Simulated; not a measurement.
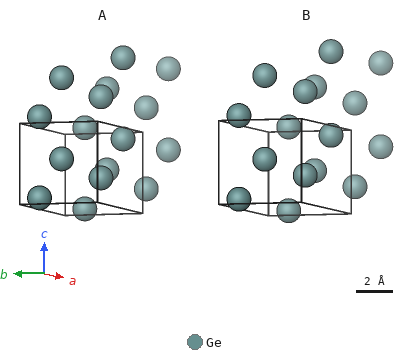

Two geometries of a crystal of Ge (built on the alpha-gallium_64 type) (coarse preliminary run), drawn at one scale. One is the start of a relaxation, the other its converged end. A spheres-only model of the cell of the calculation, repeated 2 × 1 × 2 with one cell outlined, seen from a free direction.

These are results of DFT PBEsol, scalar-relativistic, plane waves, PAW, not measurements. Set-up: plane-wave cutoff 420 eV; k-point mesh 4 × 4 × 4; occupations gaussian; smearing width 0.1 eV; no spin polarisation; cell and atoms relaxed; force threshold 0.04 eV/Å; at most 70 steps.

> Which one is relaxed?

Structure A is the relaxed one. Case: alpha-gallium type (Cmce, No. 64). After 3 accepted moves (4 points after the start) the energy has fallen by 94.4 meV per atom. The largest force component goes from 0.7 to 0.015 eV/Å. Pressure: −6.14 GPa at the start and 0.03 GPa at the end. The SCF was repeated once at an unchanged geometry on a basis and grid sized afresh for the cell, which shifted the energy by 0.5 meV per atom at most. The largest moves relative to the cell, 0.11 Å, are those of Ge atoms. The drawn cell changes as follows: a = b 4.763 → 4.487 Å (−5.8 %), c 4.848 → 4.699 Å (−3.1 %), γ 118.9° → 116.1°; the volume changes by −11.7 %. Near-neighbour distances that change, for instance: Ge–Ge 2.904 → 2.718 Å, Ge–Ge 2.937 → 2.765 Å, Ge–Ge 3.000 → 2.896 Å. The space group stays Cmce (No. 64). The run took about 11 core-seconds on a shared host.
